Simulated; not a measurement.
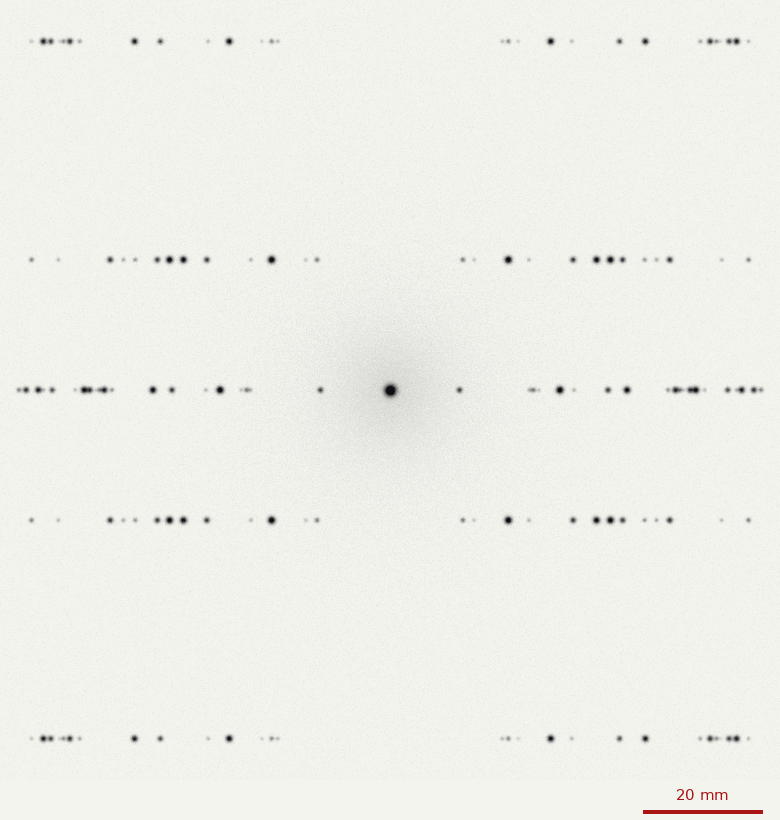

Simulated X-ray rotation photograph: Cu Kα radiation (λ = 1.5418 Å), cylindrical film of radius 57.3 mm unrolled, rotation axis vertical and normal to the beam, kinematic intensities without Lorentz or polarisation factors, the film spanning ±63° about the beam; spots down to d = 1.34 Å.

### What lattice repeat along the rotation axis do the layer lines give?

The first layer line lies 22.0 mm from the equator, so tan ν = 0.384, sin ν = 0.358 and the period is λ/sin ν = 4.30 Å. Further lines follow at 58.9 mm.

The crystal is KCeSe2, space group R-3m (No. 166), a = 4.302 Å, c = 22.624 Å (hexagonal axes). Structure: the end point of a relaxation with the program, DFT PBEsol, scalar-relativistic, plane waves, PAW; the starting structure was generated, so it need not be a known form of this composition.

### About which axis was it rotated?

About [100] (or an equivalent direction), whose length in the conventional cell is 4.302 Å.

The PBEsol cell relaxation behind this (4 atoms in its input) needed 63 s of wall time on 4 threads (processor not recorded). Command: `dft run input.yaml --threads 4 --pin off --max-ram 4096MiB --backend cpu --events-out ev --progress --plain --runs-dir out`. The program was a development build.
